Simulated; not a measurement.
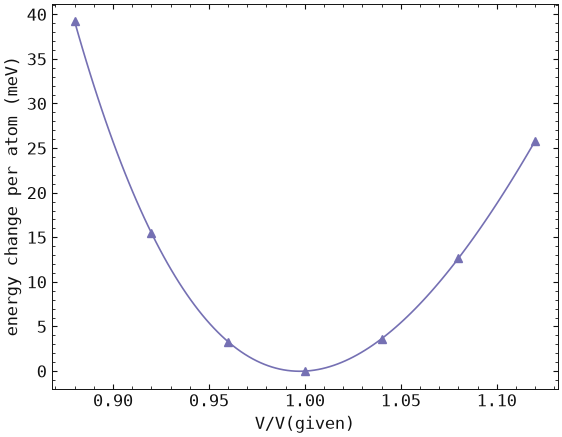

The figure shows the energy change per atom against V/V(given).

How it was computed, with an electronic-structure code: plane-wave DFT, scalar-relativistic PAW made under PBE with cores redone for the functional, no dispersion; the given relaxed cell is scaled uniformly, energy at zero smearing counts from the unscaled cell, pressure at the given Fermi-Dirac smearing is positive in compression. Level: BLYP, no spin polarisation.

> For which of these solids was it computed?
A. Cu, P6_3/mmc (No. 194), 12.7 Å³/atom
B. In, Fm-3m (No. 225), 31.1 Å³/atom
C. Zn, P6_3/mmc (No. 194), 19.0 Å³/atom

B, In: energy change per atom from 0.00 meV to 39.21 meV, V0 31 Å³/atom, B0 22.5 GPa. The others give: Cu, energy change per atom from 0.00 meV to 82.21 meV, V0 12.7 Å³/atom, B0 115 GPa; Zn, energy change per atom from 0.00 meV to 55.44 meV, V0 19.07 Å³/atom, B0 46.4 GPa.

Cost: 21 timed runs behind this (BLYP equation of state) took 0.44 to 7.4 s of wall time each (median 1.3 s), on 2 threads of various Intel Xeon processors. The hosts were shared with other jobs. The program was a development build.
